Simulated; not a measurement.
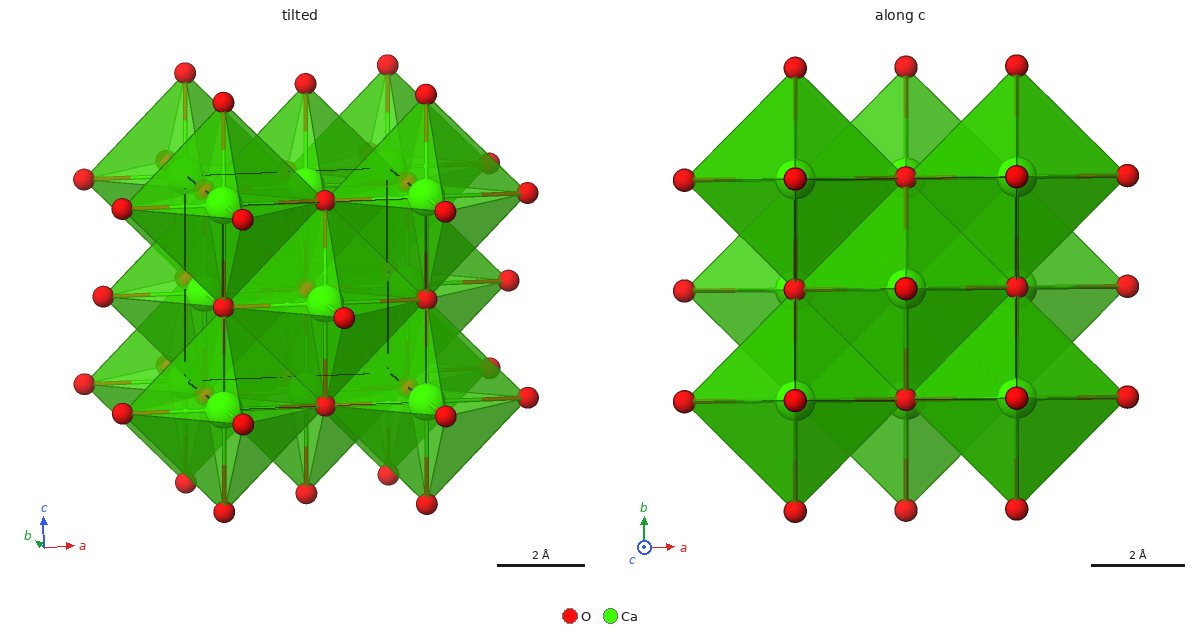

Crystal structure, polyhedral style, seen slightly off an axis and along the c axis. One drawn cell (a repeat of the simulation cell) is framed, with atoms on its boundary repeated. Some neighbours outside the box are added.

CaO, a = 4.772 Å, b = 4.772 Å, c = 4.772 Å, α = 89.39°, β = 89.39°, γ = 89.39°. Strictly the space group is R-3m (No. 166, within 0.01 Å). It is a distorted form of a face-centred cubic structure, space group Fm-3m (No. 225) within 0.25 Å: rock salt (NaCl type). The model was built from a structure type filled with these elements by a generator (whether the compound takes this form wasn't checked). The cell was then strained or its atoms displaced on purpose. It went into a calculation with the program.

This one geometry was computed with an electronic-structure code (DFT, plane waves, PAW) at three levels of theory: HSE06, r2SCAN and PBE. It was relaxed with r2SCAN and then strained.

Question: Which level gives the highest pressure at this volume, and what does that say about its equilibrium volume?

Answer: Highest: PBE (4.2 GPa), which points to the largest equilibrium volume. Lowest, with the smallest volume: HSE06 (1.9 GPa) and r2SCAN (1.7 GPa). Levels within 0.5 GPa of each other can't be told apart.

Question: How does the band gap change with the level of theory?

Answer: PBE: a gap of 3.63 eV, indirect; r2SCAN: a gap of 4.17 eV, indirect; HSE06: a gap of 5.29 eV, indirect.

Question: Collect the results in a table.

Answer:
| level | cutoff (eV) | k-mesh of the run's cell | gap (eV) | pressure (GPa) |
| --- | --- | --- | --- | --- |
| HSE06 | 420 | 6×6×6 | 5.29 | 1.9 |
| r2SCAN | 500 | 10×10×10 | 4.17 | 1.7 |
| PBE | 420 | 10×10×10 | 3.63 | 4.2 |

Gaps are taken on the k-mesh, the band path or extra points of each run.

Wall times with 2 atoms in the input: PBE single point, 1.1 s on 2 threads; r2SCAN single point, 2.3 s on 2 threads; HSE06 single point, 17 s on one NVIDIA H100 GPU, with 2 threads. They ran on 2 threads of AMD EPYC 7R13 (Zen 3), plus one NVIDIA H100 GPU for one of the runs. The times give a sense of scale, and aren't a controlled comparison. The hosts were shared, so the times are rough. The program was a development build.
